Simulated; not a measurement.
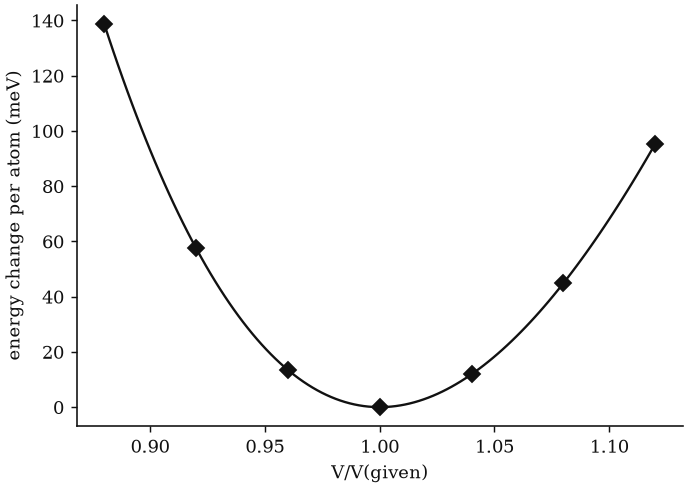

The plot gives the computed energy change per atom against V/V(given) for C, space group P6_3/mmc (No. 194).

Structure:
```yaml
crystal:
  lattice:
    - [2.49888, 0.00000, 0.00000]
    - [-1.24944, 2.16410, 0.00000]
    - [0.00000, 0.00000, 4.16071]
  atoms:
    - { symbol: C, position: [0.33333, 0.66667, 0.06280] }
    - { symbol: C, position: [0.66667, 0.33333, 0.56280] }
    - { symbol: C, position: [0.33333, 0.66667, 0.43720] }
    - { symbol: C, position: [0.66667, 0.33333, 0.93720] }
```

Calculation: plane-wave DFT, scalar-relativistic PAW made under PBE with cores redone for the functional, no dispersion; the given relaxed cell is scaled uniformly, energy at zero smearing counts from the unscaled cell, pressure at the given Fermi-Dirac smearing is positive in compression. Level: PBEsol, no spin polarisation.

```tsv
setting	value
wave cutoff	420 eV
smearing width	0.05 eV
k mesh	13×13×7
```

V(given) is 5.63 Å³/atom.

From this curve and the settings, what does the calculation give for the pressure at the same points?

The pressure falls from 73 GPa at V/V(given) 0.88 to −41 GPa at 1.12, and changes sign near 1.00.

```tsv
V/V(given)	pressure (GPa)
0.88	73
0.92	44
0.96	20
1.00	0
1.04	-16
1.08	-30
1.12	-41
```

Caveats: bonds stretch with the cell, so the curve is stiffer than the relaxed crystal.

Timing: 7 timed runs behind this (PBEsol equation of state; inputs of 4 atoms) needed 0.83 to 1.5 s of wall time each (median 0.91 s), on 2 threads of Intel Xeon Platinum 8488C (Sapphire Rapids). The hosts were shared, so the times are rough. The program was a development build.
